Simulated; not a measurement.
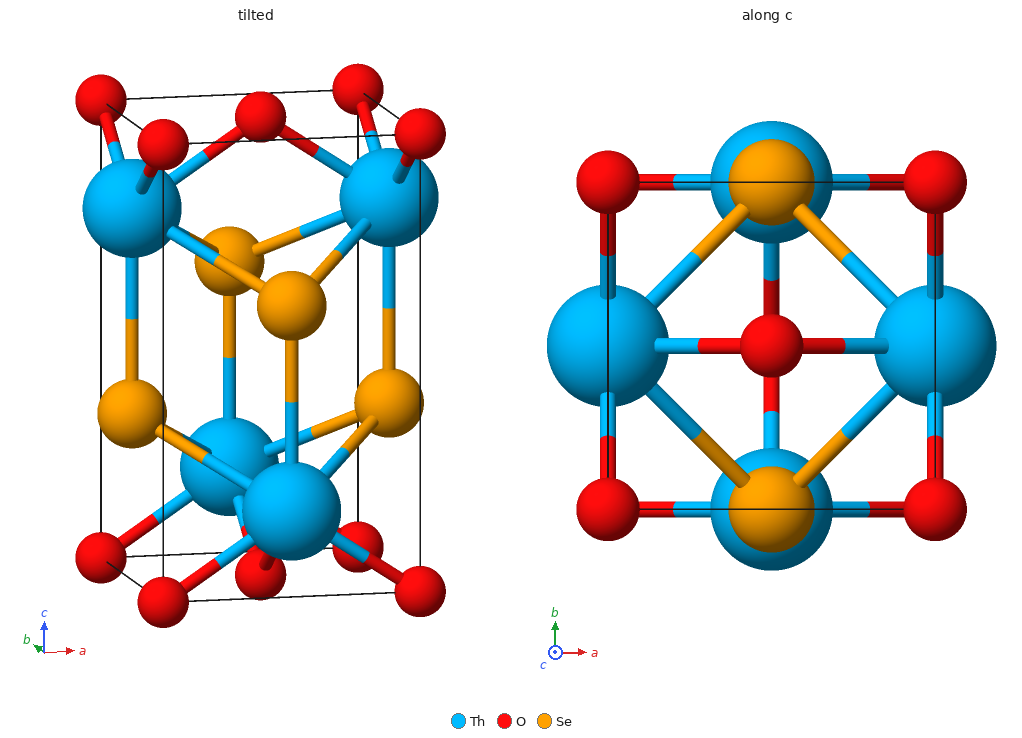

We look at a ball-and-stick model of the crystal slightly off an axis and along the c axis. The conventional unit cell is drawn as a box.

ThSeO, space group P4/nmm (No. 129), a = 4.03 Å, b = 4.03 Å, c = 7.09 Å, α = 90.00°, β = 90.00°, γ = 90.00°.

Setup: DFT PBE, scalar-relativistic, plane waves, PAW; an energy cutoff of 420 eV, 6×6×4 k-mesh, Gaussian smearing of 0.05 eV, no spin polarisation.

**Is it conducting or gapped at this level?**

A semiconductor at this level, with a gap of 0.78 eV on the k-mesh (the true edges may lie between mesh points, so the gap can be somewhat smaller).

Origin of the cell: a structure type known for this compound. The cell was then strained or its atoms displaced on purpose. It was relaxed at fixed volume with the program, DFT PBE, scalar-relativistic, plane waves, PAW.

Cost: the PBE fixed-volume relaxation behind this (6 atoms in its input) needed 6.5 s of wall time on 8 threads of Arm Neoverse V1. The host was shared, so the time is rough. The program was a development build.
